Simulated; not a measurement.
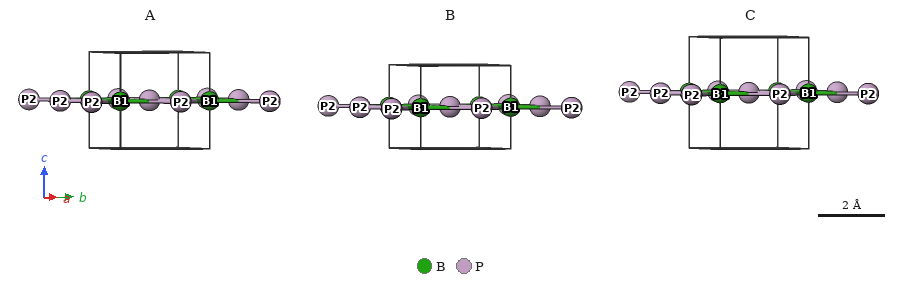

3 geometries from one relaxation of crystalline BP (a generated structure, set up in P4/mmm) (coarse preliminary run), in shuffled order. Style: ball-and-stick. Shown: the cell of the calculation, from a free direction.

Level of theory: DFT PBE, scalar-relativistic, plane waves, PAW. Set-up: plane-wave cutoff 420 eV; k-point mesh 6 × 6 × 6; occupations gaussian; smearing width 0.1 eV; no spin polarisation; cell and atoms relaxed; force threshold 0.04 eV/Å; at most 70 steps.

Order the frames from highest to lowest energy.

Answer. C, A, B. They are steps 0, 3, 9, at +165 meV per atom, +99.9 meV per atom relative to the last. The atoms keep their places relative to the cell (all moves are under 0.005 Å). The volume changes by −22.4 %, with a = b 2.864 → 2.916 Å (+1.8 %), c 3.406 → 2.549 Å (−25.2 %). Near-neighbour distances that change, for instance: P2–P2 3.406 → 2.549 Å, B1–P2 2.025 → 2.062 Å. The space group stays P4/mmm (No. 123). After 8 accepted moves (9 points after the start) the energy has fallen by 165 meV per atom. All forces vanish by symmetry, so only the cell relaxes. Pressure: 0.14 GPa at the start and 0.03 GPa at the end. At 1 point the geometry stayed and the basis and grid were re-selected for the new cell (energy shift of 0.4 meV per atom at most each time).

Run time: the PBE cell relaxation behind this (2 atoms in its input) took 3.9 s of wall time on one thread of AMD EPYC 9R45 (Zen 5), with a peak memory of 0.32 GiB. Command: `dft run input.yaml --threads 1 --pin off --max-ram 2560MiB --backend cpu --events-out ev --progress --plain --runs-dir out`. The host was shared, so the time is rough. The program was a development build.
